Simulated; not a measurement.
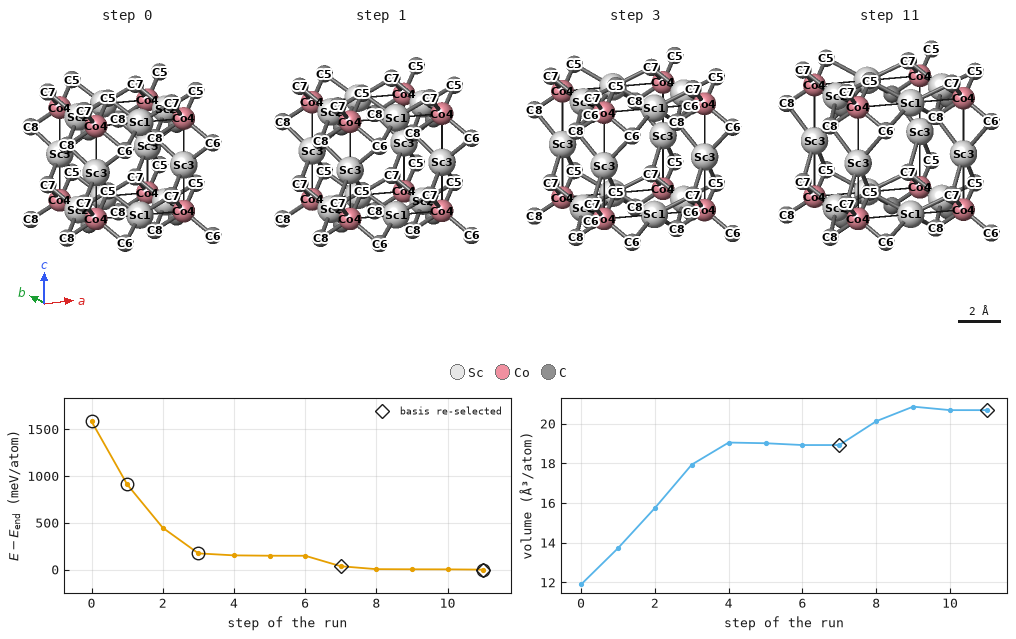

Frames of a relaxation of a crystal of Sc3CoC4 (built on the VCu3S4 type) (coarse preliminary run), marked on the history of the run. A ball-and-stick model of the cell of the calculation, seen slightly off an axis.

Case: VCu3S4 type (P-43m, No. 215).

Level of theory: DFT PBE, scalar-relativistic, plane waves, PAW.

The input:
```yaml
crystal:
  lattice:
    - [4.5663123978, 0.0, 0.0]
    - [0.0, 4.5663123978, 0.0]
    - [0.0, 0.0, 4.5663123978]
  atoms:
    - { symbol: Sc, position: [0.5, 0.0, 0.0], spin: 0.12 }
    - { symbol: Sc, position: [0.0, 0.5, 0.0], spin: 0.12 }
    - { symbol: Sc, position: [0.0, 0.0, 0.5], spin: 0.12 }
    - { symbol: Co, position: [0.0, 0.0, 0.0], spin: 0.24 }
    - { symbol: C, position: [0.235, 0.235, 0.235], spin: 0.31 }
    - { symbol: C, position: [0.235, 0.765, 0.765], spin: 0.31 }
    - { symbol: C, position: [0.765, 0.765, 0.235], spin: 0.31 }
    - { symbol: C, position: [0.765, 0.235, 0.765], spin: 0.31 }
basis:
  ecutwfc: 420
kpoints:
  mp_grid: { grid: [4, 4, 4] }
hamiltonian:
  xc: pbe
scf:
  occupations: { method: gaussian, width: 0.1 }
  lower_state_search: "off"
output:
  forces: true
  stress: true
  eigenvalues: true
  populations: true
magnetization:
  spin_polarized: true
relax:
  adjacent_minimum: "off"
  f_tol: 0.04
  max_steps: 70
  cell: { stress_tol: 0.4 }
```

Run as
```bash
dft run input.yaml --threads 1 --pin off --max-ram 2560MiB --backend cpu --events-out ev --progress --plain --runs-dir out
```

Question: What happens along the run?

Answer: After 9 accepted moves (11 points after the start) the energy has fallen by 1584 meV per atom. The largest force component goes from 0.5 to 0.002 eV/Å. The pressure goes from 77.65 to −0.01 GPa. At 2 points the geometry stayed and the basis and grid were re-selected for the new cell (energy shift of 112 meV per atom at most each time). The largest moves relative to the cell, 0.45 Å, are those of C5, C6, C7 and C8. C6 goes along [−1 1 1]. Sc and Co stay in place. Cell: a = b = c 4.566 → 5.490 Å (+20.2 %). Volume +73.8 %. Near-neighbour distances that change, for instance: Sc1–Sc2 3.229 → 3.882 Å, Sc1–Co4 2.283 → 2.745 Å, Sc1–C5 1.941 → 2.250 Å, Co4–C5 1.859 → 1.780 Å. Among the angles between lasting bonds that change: C5–Sc2–C8 102.9° → 80.5°, C5–Sc2–C6 112.9° → 125.6°, Sc1–C5–Co4 73.8° → 85.0°. The space group stays P-43m (No. 215). The program noted that the starting moments weren't kept. From step 0 to 1: C atoms move most (0.07 Å), volume +15.3 %, energy −674 meV per atom. From step 1 to 3: C atoms move most (0.27 Å), volume +30.7 %, energy −737 meV per atom. From step 3 to 11: C atoms move most (0.10 Å), volume +15.3 %, energy −174 meV per atom.

```tsv
step	E − E(0), meV/atom	largest force component, eV/Å	pressure, GPa	volume, Å³/atom	note
0	0.00	0.4953	77.65	11.902	
1	-673.65	0.5356	43.13	13.728	
2	-1136.83	1.0428	20.13	15.751	
3	-1410.62	0.3405	5.83	17.939	
4	-1431.75	0.3824	0.74	19.051	
5	-1435.59	0.0894	-0.76	19.016	
6	-1435.98	0.0093	0.23	18.924	
7	-1548.13	0.0581	7.23	18.924	same geometry, new basis
8	-1579.24	0.0219	2.00	20.126	
9	-1580.73	0.0060	-0.57	20.859	
10	-1581.45	0.0010	-0.02	20.683	
11	-1584.20	0.0020	-0.01	20.683	same geometry, new basis
```

The PBE cell relaxation behind this (8 atoms in its input) took 3.4 min of wall time on one thread of Arm Neoverse V1, with a peak memory of 0.47 GiB. The host was shared, so the time is rough. The program was a development build.
